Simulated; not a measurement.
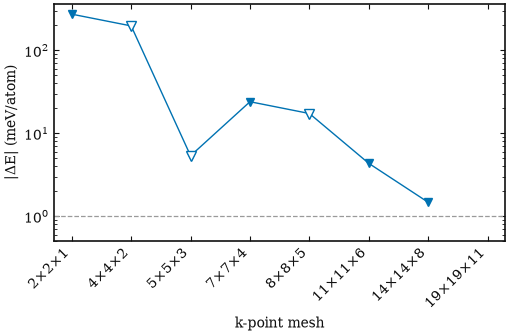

Scan of the k-point mesh.
Ru (P6_3/mmc, 2 atoms in the cell); DFT, LDA (PW92), plane waves (420 eV) with PAW, scalar-relativistic; Fermi–Dirac smearing of 0.1 eV.
ΔE is the free energy less its value at the densest setting, 19×19×11.
Dashed lines or grey bands mark the tolerance: 1 meV/atom.
On logarithmic panels, open markers lie below the reference value and filled ones above.

Question: From which setting is the free energy converged to 1 meV/atom?

Answer: The free energy at the last setting but one, 14×14×8, is still more than 1 meV/atom from the densest setting's value, so the scan doesn't show it converged. It is off by 270 meV/atom at 2×2×1, 24 meV/atom at 7×7×4 and 1.5 meV/atom at 14×14×8.

Timing: 8 timed runs behind this (inputs of 2 atoms) took 0.27 to 2.1 s of wall time each (median 0.47 s), on 2 threads of Arm Neoverse V2. The hosts were shared, so the times are rough. The program was a development build.
